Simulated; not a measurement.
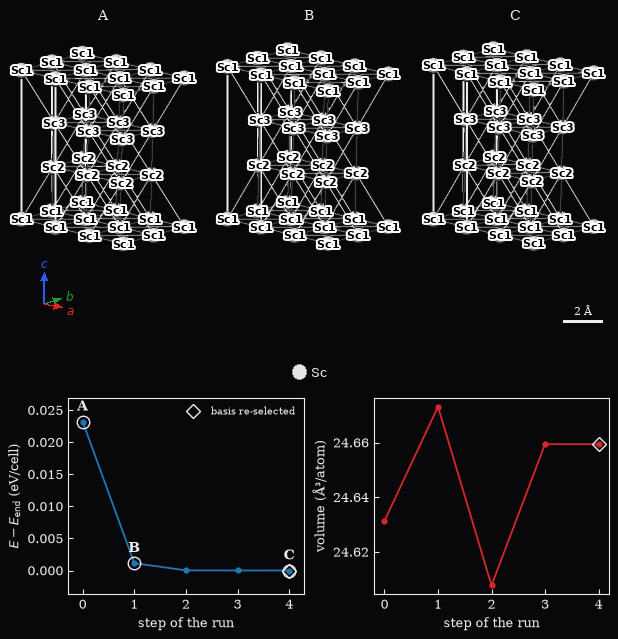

Frames of a relaxation of solid Sc (a generated structure, set up in R-3m), marked on the history of the run. A ball-and-stick model of the cell of the calculation, repeated 3 × 2 × 1 with one cell outlined, seen from a free direction.

Case: stacking ABC.

Level of theory: DFT PBE, scalar-relativistic, plane waves, PAW. Set-up: plane-wave cutoff 420 eV; k-point mesh 15 × 15 × 6; occupations gaussian; smearing width 0.1 eV; no spin polarisation; cell and atoms relaxed; force threshold 0.01 eV/Å; at most 45 steps.

Q: What happens along the run?

A: After 3 accepted moves (4 points after the start) the energy has fallen by 23.2 meV per cell of the calculation. All forces vanish by symmetry, so only the cell relaxes. Pressure: 0.12 GPa at the start and −0.02 GPa at the end. At 1 point the geometry stayed and the basis and grid were re-selected for the new cell (energy shift of less than 0.05 meV per cell of the calculation at most each time). The atoms keep their places relative to the cell (all moves are under 0.005 Å). The drawn cell changes as follows: a = b 3.319 → 3.267 Å (−1.6 %), c 7.746 → 8.003 Å (+3.3 %); the volume changes by +0.1 %. Among the contacts that change: Sc1–Sc1 3.319 → 3.267 Å, Sc1–Sc2 3.215 → 3.267 Å. The space group (tolerance 0.01 Å) goes from R-3m (No. 166) to Fm-3m (No. 225). Energy changes below include the shifts from bases selected anew. From step 0 to 1: volume +0.2 %, energy −22.1 meV per cell of the calculation. From step 1 to 4: energy −1.2 meV per cell of the calculation.

Time and hardware: a run of the PBE cell relaxation behind this (3 atoms in its input) took 57 s of wall time on one thread of Arm Neoverse V2. The command was `dft run input.yaml --threads 1 --pin off --max-ram 2560MiB --backend cpu --events-out ev --progress --plain --runs-dir out`. The host was shared, so the time is rough. The program was a development build.
